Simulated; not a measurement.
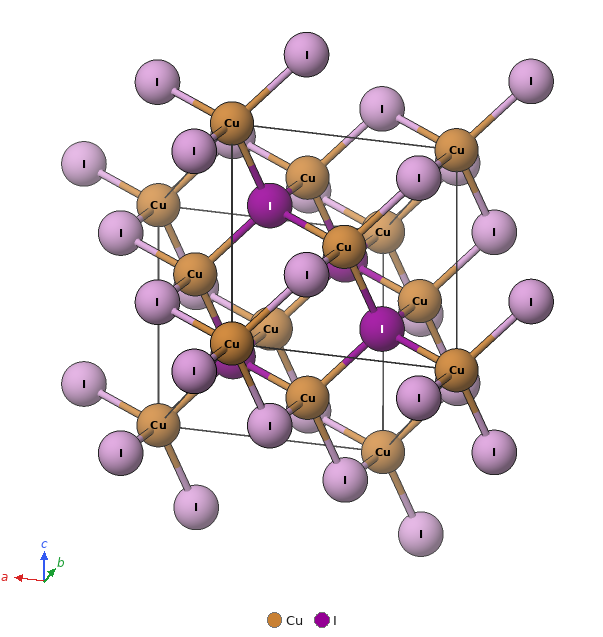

We look at a ball-and-stick model of the crystal from a general direction. The conventional unit cell is drawn as a box. Periodic images bonded to atoms of the box are shown as well, in fainter colours.

CuI, space group F-43m (No. 216), a = 6.02 Å, b = 6.02 Å, c = 6.02 Å, α = 90.00°, β = 90.00°, γ = 90.00°.

All computed values are from the program, DFT, LDA, plane waves, PAW. Settings: plane waves to 420 eV, k-points about 0.23 Å⁻¹ apart, no spin polarisation.

### Predict the gap.

A semiconductor at this level, with a gap of 0.99 eV, direct.

### Under what pressure is the structure?

The computed pressure is -3.8 GPa (stretched: it would shrink).

The starting point was a structure type filled with these elements by a generator (whether the compound takes this form wasn't checked). Earlier steps of the study may have refined or changed the cell and positions. It was run through an electronic-structure code as a DFT input.

Time and hardware: the LDA single point behind this (2 atoms in its input) took 1.5 s (wall time) on 4 threads of Arm Neoverse V1, with a peak memory of 0.36 GiB. The host was shared, so the time is rough. The program was a development build.
